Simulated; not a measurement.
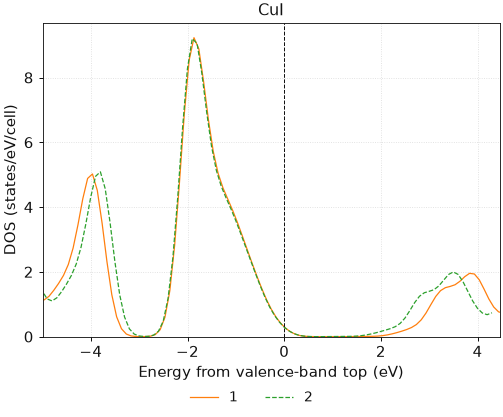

Total densities of states of zincblende CuI, space group F-43m (No. 216), 2 atoms in the primitive cell, relaxed with r2SCAN (cubic a = 6.024 Å), by two methods on the same cell. The DOS curves are built from the levels of the k mesh with Gaussians 0.55 eV wide, which also blur the band edges; ripples of that width can come from the mesh. Each is counted from its own valence-band top.

**Which curve is which? The methods: PBE, r2SCAN.**

1 is r2SCAN; 2 is PBE. r2SCAN gives a gap of 1.67 eV and PBE gives a gap of 1.17 eV.

Settings. r2SCAN: built-in PAW set, no spin polarisation, no spin-orbit coupling, 8×8×8 k mesh, 500 eV cutoff, fixed occupations. PBE: built-in PAW set, no spin polarisation, no spin-orbit coupling, 8×8×8 k mesh, 420 eV cutoff, Fermi-Dirac smearing of 0.02 eV.

Gaps are the smallest over all k points computed. Spin-orbit coupling is left out, which matters for I. LDA, GGA and most meta-GGA functionals understate gaps. r2SCAN: the PAW data sets were made with another functional.

Wall-clock times with 2 atoms in the input: r2SCAN single point, 3.7 s on 4 threads of Arm Neoverse V1; PBE single point, 5.8 s on 2 threads (processor not recorded). Each time covers all that its run computed. Some hosts were shared, and the program was a development build.
